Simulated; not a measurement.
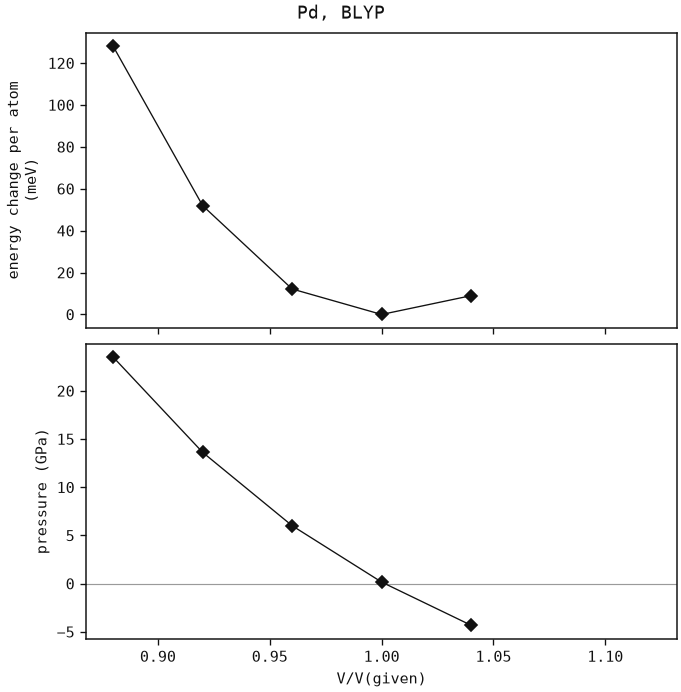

The figure shows the energy change per atom and pressure against V/V(given) for Pd, space group P6/mmm (No. 191).

Structure:
```yaml
crystal:
  lattice:
    - [4.60802, 0.00000, 0.00000]
    - [-2.30401, 3.99066, 0.00000]
    - [0.00000, 0.00000, 2.72454]
  atoms:
    - { symbol: Pd, position: [0.00000, 0.00000, 0.00000] }
    - { symbol: Pd, position: [0.33333, 0.66667, 0.50000] }
    - { symbol: Pd, position: [0.66667, 0.33333, 0.50000] }
```

Method: plane-wave DFT, scalar-relativistic PAW made under PBE with cores redone for the functional, no dispersion; the given relaxed cell is scaled uniformly, energy at zero smearing counts from the unscaled cell, pressure at the given Fermi-Dirac smearing is positive in compression. Level: BLYP, spin-polarised.

- wave cutoff: 420 eV
- smearing width: 0.05 eV
- k mesh: 9×9×13

V(given) is 16.70 Å³/atom.

The points at V/V(given) 1.08 and 1.12 are left out of the plot. What values does the calculation give there?

| V/V(given) | energy change per atom (meV) | pressure (GPa) |
| --- | --- | --- |
| 1.08 | 34 | −7.74 |
| 1.12 | 72 | −10.34 |

Caveats: search for a lower magnetic state is off.

Cost: 7 timed runs behind this (BLYP equation of state; inputs of 3 atoms) took 12 to 19 s of wall time each (median 14 s), on 2 threads (processor not recorded). The program was a development build.
